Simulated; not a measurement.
**AgI (zincblende type): from bands to localised orbitals**

Aim: build maximally localised Wannier functions for AgI (zincblende type) from several sets of trial orbitals, and check spreads and centres, and how well the models interpolate the bands. The runs, in order: PBE, anion s p, 4×4×4; PBE, anion s p, 6×6×6; PBE, anion p, 4×4×4; PBE, metal d and anion p, 4×4×4; PBE, metal d, 4×4×4; r2SCAN, anion s p, 4×4×4; HSE06, anion s p, 4×4×4; HSE06, metal d, 4×4×4 (level, trial orbitals, Wannier mesh).

Program: an electronic-structure code. Level of theory: plane waves, PAW. These are calculated values, not measurements.

4 further runs of the same task are left out: 4 that didn't finish. Runs told in other sessions of the task aren't counted.

### 1 The starting structure

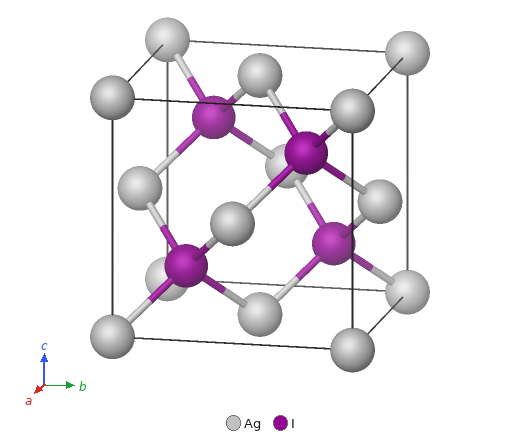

Start, viewed slightly off an axis; silver light grey, iodine purple. Atoms on the faces are drawn again on the opposite ones. The cell drawn here is the conventional one.

Coordinates:

```
Ag I
1.0
     0.00000    3.28857    3.28857
     3.28857    0.00000    3.28857
     3.28857    3.28857    0.00000
Ag I
1 1
Direct
  0.00000 0.00000 0.00000
  0.25000 0.25000 0.25000
```

Cell and atoms come from an earlier r2SCAN relaxation. No run includes spin-orbit coupling, which matters for I.

### 2 PBE, anion s p, 4×4×4

input.yaml

```yaml
crystal:
  lattice:
    - [0.0, 3.2885749494, 3.2885749494]
    - [3.2885749494, 0.0, 3.2885749494]
    - [3.2885749494, 3.2885749494, 0.0]
  atoms:
    - { symbol: Ag, position: [0.0, 0.0, 0.0] }
    - { symbol: I, position: [0.25, 0.25, 0.25] }
kpoints:
  mp_grid: { grid: [6, 6, 6] }
  band_path:
    path:
      - [[0.0, 0.0, 0.0], [-0.5, -0.5, -3.737967119029e-34], [-0.375, -0.375, 0.25]]
      - [[-0.375, -4.767182146928e-18, 0.375], [0.0, 0.0, 0.0], [-3.178121431285e-18, -3.178121431285e-18, 0.5], [-0.5, -0.25, 0.25], [-0.5, -0.5, -3.737967119029e-34]]
    npoints: 10
hamiltonian:
  xc: pbe
scf:
  occupations: { method: fixed }
  n_extra_bands: 6
output:
  forces: false
  stress: false
  eigenvalues: true
  wannier:
    kmesh: [4, 4, 4]
    projections: [{ species: I, l: s, shell: 5 }, { species: I, l: p, shell: 5 }]
    minimise: true
    write_hr: true
    conv_tol: 1.0e-08
    max_iter: 3000
```

On the command line:

```sh
$ dft run input.yaml --threads 4 --pin off --max-ram 3686MiB --backend cpu --events-out ev --progress --plain --runs-dir out
```

What it wrote, shortened:

```text
Warning: RAYON_NUM_THREADS=4 ignored (pool sized by the plan → 4); use --threads N
scf.n_extra_bands = 6 over 18 filled bands (N_el = 36.0): the run solves 24 bands
[...]
Pseudopotentials: kind: paw
Pseudopotential: Ag, paw, valence charge 19, recommended cutoff 420 eV (normal), Ag.paw
Pseudopotential: I, paw, valence charge 17, recommended cutoff 420 eV (normal), I.paw
Functional definition: PBE
[...]
Crystal: 2 atoms, lattice volume = 71.130 Å³
Basis set: ecut = 420 eV, 1411 PW (Γ)
Bands: 24, of which v1, the nominal top of the filled ones, is band 18 counted from 1 (17 counted from 0)
Symmetry: 24 space group operations
Space group: F-43m (ITA 216), of the structure as read, at distance tolerance 4.1e-5 Å
[...]
NSCF: frozen V_eff on 62 k-points
NSCF: frozen V_eff on 10 k-points
the Wannier pass solved 10 of the 64 points of its mesh, and has the states at the others by symmetry: states obtained by the crystal's operations at points that were solved too leave a residual of 2.63e-13 eV (read by the count's bands and the next), within 6.67e-6 eV
SCF converged after 6 iterations
Free energy (F): -15104.003103 eV
[...]
E sigma→0 (E₀):  -15104.003103 eV
Fermi energy:    6.256452 eV
[...]
--- Band table (eV; the first three rows and the last of 16) ---
[... band rows left out ...]
[...]
Wannier search: line search 1 of at most 3000: gauge-dependent spread (as the search counts it) 2.4465591 Å², largest recent change 1.6e-2 Å² and fall left 5.9e-5 Å² against conv_tol 1.0e-8 Å², 0 stops escaped
```

Run time: 2.3 s. Hardware: 4 threads of Arm Neoverse V2, shared host; peak memory 0.35 GiB.

wannier.win, as written (k points left out):

```
! dft wannier90 interface
! projections by site (counted from 0) and shell: 1 5S, 1 5P
! states of the run's bands (counted from 1): 10-10, combinations of 11-18
! their least projectability: 0.8198
num_bands = 4
num_wann  = 4
num_iter  = 2000
conv_tol = 1e-8
conv_window = 5
guiding_centres = true
write_hr = true

begin unit_cell_cart
Ang
  0.0  3.2885749494  3.2885749494
  3.2885749494  0.0  3.2885749494
  3.2885749494  3.2885749494  0.0
end unit_cell_cart

begin atoms_frac
Ag  0.0  0.0  0.0
I  0.25  0.25  0.25
end atoms_frac

mp_grid = 4 4 4
```

wannier.win names the bands that the functions span: 10, combinations of 11-18 (counted from 1; 18 are filled). Combinations are drawn from entangled bands, so such a model needn't follow any one band.

The head of wannier.spreads.toml:

```toml
omega_i_ang2 = 10.94645084666572
omega_d_ang2 = 0.021272020726385017
omega_od_ang2 = 0.7626710911546973
omega_total_ang2 = 11.730393958546802
least_projectability = 0.8197979368953534
b_vectors_match_mmn = true
n_iter = 19
converged = true
rejected_fitted_steps = 1
```

The functions (centres in Å, on-site energies from the top of the filled bands):

```
n      x      y      z  spread (Å²)  on-site (eV)  nearest atoms  distance (Å)
1  1.220  2.068  2.068        2.933        -4.616             I2          0.73
2  2.068  2.068  1.220        2.933        -4.616             I2          0.73
3  1.220  1.220  1.220        2.933        -4.616             I2          0.73
4  2.068  1.220  2.068        2.933        -4.616             I2          0.73
```

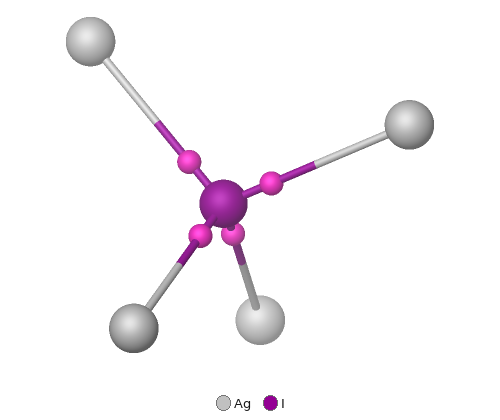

The centres of one cell as small magenta balls, with the atoms within 3.1 Å of them; no cell is drawn.

The largest hoppings ⟨m, 0|H|n, R⟩, one of each Hermitian pair (signs follow the phases of the functions):

```
m  n       R  distance (Å)  t (eV)
1  3   0 0 0          1.20   2.572
1  2   0 0 0          1.20   2.572
2  3   0 0 0          1.20  -2.572
1  4   0 0 0          1.20   2.572
3  4   0 0 0          1.20  -2.572
2  4   0 0 0          1.20  -2.572
1  2  1 0 -1          3.45   0.444
4  2  0 1 -1          3.45  -0.444
```

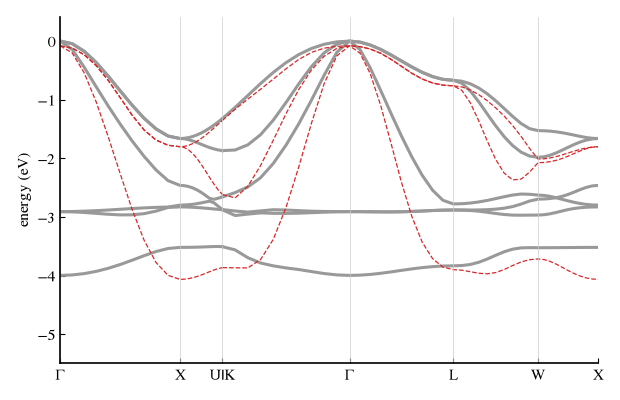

Computed bands near the gap (grey) and the bands interpolated from the model (red, dashed), from the top of the filled bands. Only the window of the computed bands is shown.

Along the path each interpolated band stays within 0.01, 0.74, 0.57, 0.22 eV of the nearest computed level, from the lowest band up.

### 3 PBE, anion s p, 6×6×6

Changes to input.yaml since step 2:

```diff
@@ -25,3 +25,3 @@
   wannier:
-    kmesh: [4, 4, 4]
+    kmesh: [6, 6, 6]
     projections: [{ species: I, l: s, shell: 5 }, { species: I, l: p, shell: 5 }]
```

On the command line:

```sh
$ dft run input.yaml --threads 4 --pin off --max-ram 3686MiB --backend cpu --events-out ev --progress --plain --runs-dir out
```

What it wrote, shortened:

```text
Warning: RAYON_NUM_THREADS=4 ignored (pool sized by the plan → 4); use --threads N
scf.n_extra_bands = 6 over 18 filled bands (N_el = 36.0): the run solves 24 bands
[...]
[... 4 set-up lines as earlier in the session ...]
[...]
Crystal: 2 atoms, lattice volume = 71.130 Å³
[...]
SCF converged after 6 iterations
Free energy (F): -15104.003103 eV
[...]
E sigma→0 (E₀):  -15104.003103 eV
Fermi energy:    6.256452 eV
[...]
--- Band table (eV; the first three rows and the last of 16) ---
[... band rows left out ...]
[...]
Wannier search: line search 1 of at most 3000: gauge-dependent spread (as the search counts it) 2.5472807 Å², largest recent change 5.8e-2 Å² and fall left 1.2e-4 Å² against conv_tol 1.0e-8 Å², 0 stops escaped
```

Wall time 2.8 s (4 threads of Arm Neoverse V2, shared host); peak memory 0.38 GiB.

wannier.win names the bands that the functions span: 10, combinations of 11-18 (counted from 1; 18 are filled). Combinations are drawn from entangled bands, so such a model needn't follow any one band.

The head of wannier.spreads.toml:

```toml
omega_i_ang2 = 13.688974161280782
omega_d_ang2 = 0.028550840449060276
omega_od_ang2 = 0.6350841861787596
omega_total_ang2 = 14.352609187908602
least_projectability = 0.7945052303991075
b_vectors_match_mmn = true
n_iter = 21
converged = true
rejected_fitted_steps = 0
```

The functions (centres in Å, on-site energies from the top of the filled bands):

```
n      x      y      z  spread (Å²)  on-site (eV)  nearest atoms  distance (Å)
1  1.219  2.070  2.070        3.588        -4.616             I2          0.74
2  2.070  1.219  2.070        3.588        -4.616             I2          0.74
3  1.219  1.219  1.219        3.588        -4.616             I2          0.74
4  2.070  2.070  1.219        3.588        -4.616             I2          0.74
```

Along the path each interpolated band stays within 0.00, 0.66, 0.57, 0.23 eV of the nearest computed level, from the lowest band up.

### 4 PBE, anion p, 4×4×4

Changes to input.yaml since step 3:

```diff
@@ -25,4 +25,4 @@
   wannier:
-    kmesh: [6, 6, 6]
-    projections: [{ species: I, l: s, shell: 5 }, { species: I, l: p, shell: 5 }]
+    kmesh: [4, 4, 4]
+    projections: [{ species: I, l: p, shell: 5 }]
     minimise: true
```

On the command line:

```sh
$ dft run input.yaml --threads 4 --pin off --max-ram 3686MiB --backend cpu --events-out ev --progress --plain --runs-dir out
```

What it wrote:

```text
Warning: RAYON_NUM_THREADS=4 ignored (pool sized by the plan → 4); use --threads N
scf.n_extra_bands = 6 over 18 filled bands (N_el = 36.0): the run solves 24 bands
Engine: dft, aarch64-unknown-linux-gnu
[... 4 set-up lines as earlier in the session ...]
  parameter kappa = 0.804
  parameter beta = 0.06672455060314922
  exchange = pbe_x(kappa = kappa, mu = beta*pi^2/3)
  correlation = pbe_c(beta = beta)
Crystal: 2 atoms, lattice volume = 71.130 Å³
Basis set: ecut = 420 eV, 1411 PW (Γ)
Bands: 24, of which v1, the nominal top of the filled ones, is band 18 counted from 1 (17 counted from 0)
[... 2 set-up lines as earlier in the session ...]
k-points: 16 of 216 (time reversal used)
Non-local potential: Ag, projectors of the file, l = 0: 3, l = 1: 2, l = 2: 2, l = 3: 1
Non-local potential: I, projectors of the file, l = 0: 2, l = 1: 2, l = 2: 2, l = 3: 2
PAW form: soft (Blöchl's): semilocal exchange-correlation on the pseudo side does not see the compensation charge
PAW one-centre angular grid: Ag, 590 points (default); XC on 64 Gauss nodes
PAW one-centre angular grid: I, 590 points (default); XC on 64 Gauss nodes
Initial density: superposition of atomic densities (neutral atoms: chi_scale 0, normalization atom), corrected by the library's trained network
Initial wavefunctions: pseudopotential atomic-orbital guess
Functional: x = pbe(κ = 0.804, μ = 0.2195149727645171), c = pbe(β = 0.06672455060314922)
SCF iter   1: F=—  HF=-15104.003039 eV  |F-HF|=—  |Δ(HF+E_count)|=         —  Δρ=9.14e-4  dr2=1.14e-3  ethr=1.77e-3  ⟨swp⟩=5.2  Hψ=1513  notcnv=0  defer=59
preconditioner: auto → none  [insulator: Δε(μ)=1.336 eV  Ē_g=10.844 eV  n_scr=14 (ndim 8)  ℏωp=18.7 eV  f_vac=0.234  ε∞_Penn≈4.0]
SCF iter   2: F=—  HF=-15104.003016 eV  |F-HF|=—  |Δ(HF+E_count)|=   2.31e-5  Δρ=6.14e-4  dr2=2.43e-4  ethr=3.16e-6  ⟨swp⟩=3.2  Hψ=828  notcnv=0  defer=61
SCF iter   3: F=—  HF=-15104.003063 eV  |F-HF|=—  |Δ(HF+E_count)|=   4.74e-5  Δρ=2.79e-4  dr2=4.92e-5  ethr=6.76e-7  ⟨swp⟩=2.0  Hψ=667  notcnv=0  defer=61
SCF iter   4: F=—  HF=-15104.003089 eV  |F-HF|=—  |Δ(HF+E_count)|=   2.53e-5  Δρ=9.59e-5  dr2=4.00e-6  ethr=1.37e-7  ⟨swp⟩=2.0  Hψ=514  notcnv=0  defer=60
iter 5 did not close the SCF: its close was put off for the readings that it lacked (scf_convergence_deferred on its scf_iter line)
SCF iter   5: F=-15104.003103 eV  HF=-15104.003103 eV  |F-HF|=4.79e-7  |Δ(HF+E_count)|=   1.40e-5  Δρ=1.35e-5  dr2=8.38e-8  ethr=1.11e-8  ⟨swp⟩=2.0  Hψ=528  notcnv=0  defer=62
SCF iter   6: F=-15104.003103 eV  HF=-15104.003103 eV  |F-HF|=8.41e-9  |Δ(HF+E_count)|=   5.57e-7  Δρ=2.81e-6  dr2=4.65e-9  ethr=2.33e-10  ⟨swp⟩=7.6  Hψ=1835  notcnv=0
SCF 1 converged in 6 iterations: F = -15104.003103 eV  dr2 = 4.65e-9
NSCF: frozen V_eff on 62 k-points
NSCF: frozen V_eff on 10 k-points
the Wannier pass solved 10 of the 64 points of its mesh, and has the states at the others by symmetry: states obtained by the crystal's operations at points that were solved too leave a residual of 2.63e-13 eV (read by the count's bands and the next), within 6.67e-6 eV
SCF converged after 6 iterations
Free energy (F): -15104.003103 eV
Harris-Foulkes:  -15104.003103 eV  (|F-HF|=8.41e-9)
Internal energy: -15104.003103 eV  (E = F + TS)
E sigma→0 (E₀):  -15104.003103 eV
Fermi energy:    6.256452 eV
--- Per-component energies (eV) ---
  E_band       = -794.156267
  E_kinetic    = 716.552007
  E_local      = -5592.524105  (includes V_loc(G=0)·N_el)
  E_nonlocal   = -7.995723
  E_hartree    = 2641.772379
  E_xc         = -311.294232
  E_vxc        = -361.242910  (∫ρ·V_xc dr)
  E_paw        = -8721.119610  (= ΣΔE_a)
  E_vpaw       = -832.495476  (= ΣTr[D̂ρ^β])
  E_aug_tail   = 0.000277  (compensation charges beyond the density's cutoff)
  E_ewald      = -3829.394097
  E_smearing   = -0.000000  (= −TS)
  E_closure    = 0.000000  (closes the sum)
  Σ components = -15104.003103   (vs F -15104.003103, Δ=0.00e0)
--- Band table (eV; the first three rows and the last of 16) ---
  k-point 0: bands = ["-84.1474", "-47.6647", "-47.6647", "-47.6647", "-38.4330", "-38.4330", "-38.4330", "-38.4303", "-38.4303", "-6.3466", "2.2601", "2.2601", "2.2601", "3.3477", "3.3477", "6.2565", "6.2565", "6.2565", "7.5971", "12.0883", "12.0883", "12.0883", "15.1331", "16.3629"]
  k-point 1: bands = ["-84.1474", "-47.6647", "-47.6647", "-47.6647", "-38.4330", "-38.4330", "-38.4330", "-38.4303", "-38.4303", "-6.2838", "2.2313", "2.3036", "2.3036", "3.3434", "3.3434", "5.2839", "6.0842", "6.0842", "8.4577", "11.8134", "12.3524", "12.3524", "15.6074", "15.6074"]
  k-point 2: bands = ["-84.1474", "-47.6648", "-47.6647", "-47.6647", "-38.4331", "-38.4330", "-38.4330", "-38.4303", "-38.4303", "-6.1531", "2.2542", "2.3862", "2.3862", "3.3553", "3.3553", "4.0667", "5.7525", "5.7525", "9.0070", "12.5136", "12.5860", "12.5860", "15.4111", "15.9290"]
  k-point 15: bands = ["-84.1474", "-47.6648", "-47.6647", "-47.6647", "-38.4332", "-38.4330", "-38.4329", "-38.4303", "-38.4302", "-5.9986", "2.2015", "2.6328", "2.7337", "3.3415", "3.5761", "3.5919", "4.3632", "4.7041", "10.6784", "10.8968", "13.5399", "13.7263", "16.0285", "17.7901"]
Wannier search: line search 1 of at most 3000: gauge-dependent spread (as the search counts it) 0.6247245 Å², largest recent change 1.3e-2 Å² and fall left 1.9e-5 Å² against conv_tol 1.0e-8 Å², 0 stops escaped
```

It took 2.3 s on 4 threads of Arm Neoverse V2, shared host; peak memory 0.35 GiB.

wannier.win, as written (k points left out):

```
! dft wannier90 interface
! projections by site (counted from 0) and shell: 1 5P
! states of the run's bands (counted from 1): combinations of 11-18
! their least projectability: 0.8230
num_bands = 3
num_wann  = 3
num_iter  = 2000
conv_tol = 1e-8
conv_window = 5
guiding_centres = true
write_hr = true

begin unit_cell_cart
Ang
  0.0  3.2885749494  3.2885749494
  3.2885749494  0.0  3.2885749494
  3.2885749494  3.2885749494  0.0
end unit_cell_cart

begin atoms_frac
Ag  0.0  0.0  0.0
I  0.25  0.25  0.25
end atoms_frac

mp_grid = 4 4 4
```

wannier.win names the bands that the functions span: combinations of 11-18 (counted from 1; 18 are filled). Combinations are drawn from entangled bands, so such a model needn't follow any one band.

The head of wannier.spreads.toml:

```toml
omega_i_ang2 = 11.65404045951205
omega_d_ang2 = 0.04444551675659718
omega_od_ang2 = 0.32356116011818914
omega_total_ang2 = 12.022047136386837
least_projectability = 0.8229773873913266
b_vectors_match_mmn = true
n_iter = 25
converged = true
rejected_fitted_steps = 0
```

The functions (centres in Å, on-site energies from the top of the filled bands):

```
n      x      y      z  spread (Å²)  on-site (eV)  nearest atoms  distance (Å)
1  1.447  1.539  1.539        4.007        -2.056             I2          0.25
2  1.749  1.841  1.539        4.007        -2.056             I2          0.25
3  1.749  1.539  1.841        4.007        -2.056             I2          0.25
```

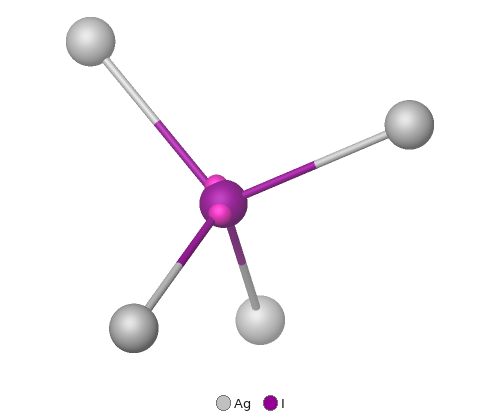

The centres of one cell as small magenta balls, with the atoms within 3.1 Å of them; no cell is drawn.

The largest hoppings ⟨m, 0|H|n, R⟩, one of each Hermitian pair (signs follow the phases of the functions):

```
m  n       R  distance (Å)  t (eV)
1  1   1 0 0          4.65   0.487
2  2  1 0 -1          4.65   0.487
3  3  1 -1 0          4.65   0.487
2  1   0 0 1          4.22   0.415
3  1   0 1 0          4.22  -0.415
3  2  0 1 -1          4.22   0.415
3  3  0 1 -1          4.65   0.258
2  2   0 0 1          4.65   0.258
3  3   0 1 0          4.65   0.258
1  1   0 1 0          4.65   0.258
1  1   0 0 1          4.65   0.258
2  2  0 1 -1          4.65   0.258
2  3  1 -1 0          4.45  -0.220
1  2  1 0 -1          4.45  -0.220
```

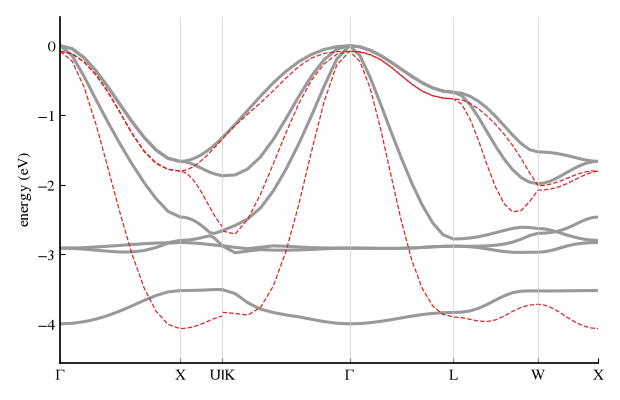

Computed bands near the gap (grey) and the bands interpolated from the model (red, dashed), from the top of the filled bands. Only the window of the computed bands is shown.

Along the path each interpolated band stays within 0.66, 0.59, 0.21 eV of the nearest computed level, from the lowest band up.

[end of part 1 of 3]
